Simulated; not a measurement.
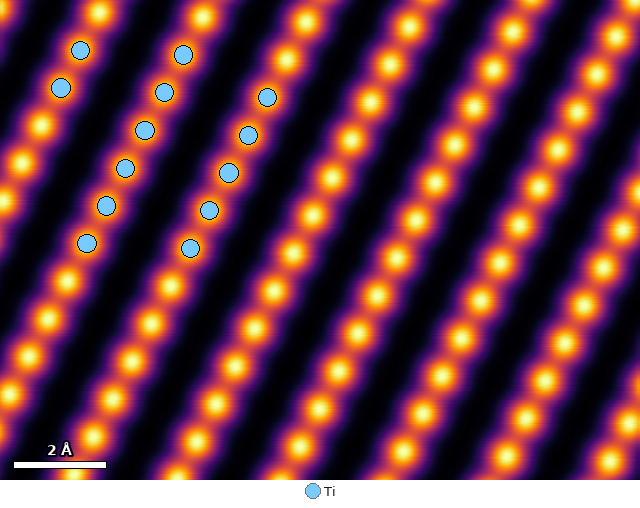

Z-contrast image of Ti (Fm-3m, No. 225) along [210]. Simulated incoherent Z contrast: every atom adds Z^1.7 spread by a probe of 0.66 Å full width; channelling and multiple scattering are left out. The probe carries 15 % of its weight in a tail 2.5 times as wide. The display is stretched by a gamma of 0.8; percentages refer to the linear signal. A slight drift was added. Atomic positions: the input geometry of an electronic-structure calculation (not necessarily at equilibrium); the starting structure was generated, so it need not be a known form of this composition.

Coloured dots in one corner mark the columns of the model.

Question: Interpret the image.

Answer: The columns repeat on a rectangular net of 0.92 × 2.07 Å (plane group p2mm). All columns are alike (Ti). The shortest distance between visible columns is 0.92 Å in projection. Along the beam the structure repeats every 9.24 Å (by the cell; the image doesn't show it).

Time and hardware: the PBE single point behind this took 0.53 s (wall time) on 2 threads (processor not recorded). The program was a development build.
